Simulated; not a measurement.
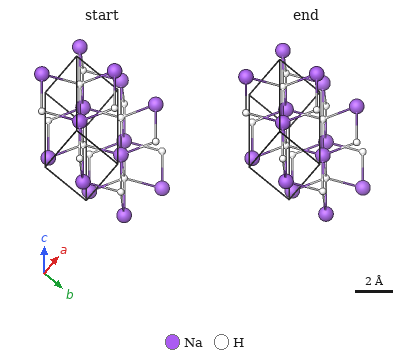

The structure of crystalline NaH (built on the wurtzite type) before (left) and after (right) a relaxation, at one scale.

A ball-and-stick model of the cell of the calculation, repeated 1 × 2 × 1 with one cell outlined, seen from a free direction.

Theory: DFT, LDA, plane waves, PAW. Settings: plane-wave cutoff 420 eV; k-point mesh 6 × 6 × 6; occupations fermi dirac; smearing width 0.02 eV; no spin polarisation; cell and atoms relaxed; force threshold 0.005 eV/Å.

**What changed between the two?**

The energy falls by 30.2 meV per cell of the calculation in 2 accepted moves (3 points after the start). The pressure goes from −1.63 to 0.00 GPa. At 1 point the geometry stayed and the basis and grid were re-selected for the new cell (energy shift of 1.4 meV per cell of the calculation at most each time). The atoms keep their places relative to the cell (all moves are under 0.005 Å). The volume changes by −8.3 %, with a = b 3.972 → 3.863 Å (−2.7 %), c 4.874 → 4.724 Å (−3.1 %). Some distances before and after: Na–Na 3.346 → 3.249 Å, H–Na 2.437 → 2.362 Å, H–Na 2.293 → 2.230 Å. The space group stays P6_3/mmc (No. 194). Cost: 2 s on 2 threads of Intel(R) Xeon(R) 6975P-C (Granite Rapids) (shared host), peak memory 0.39 GiB.
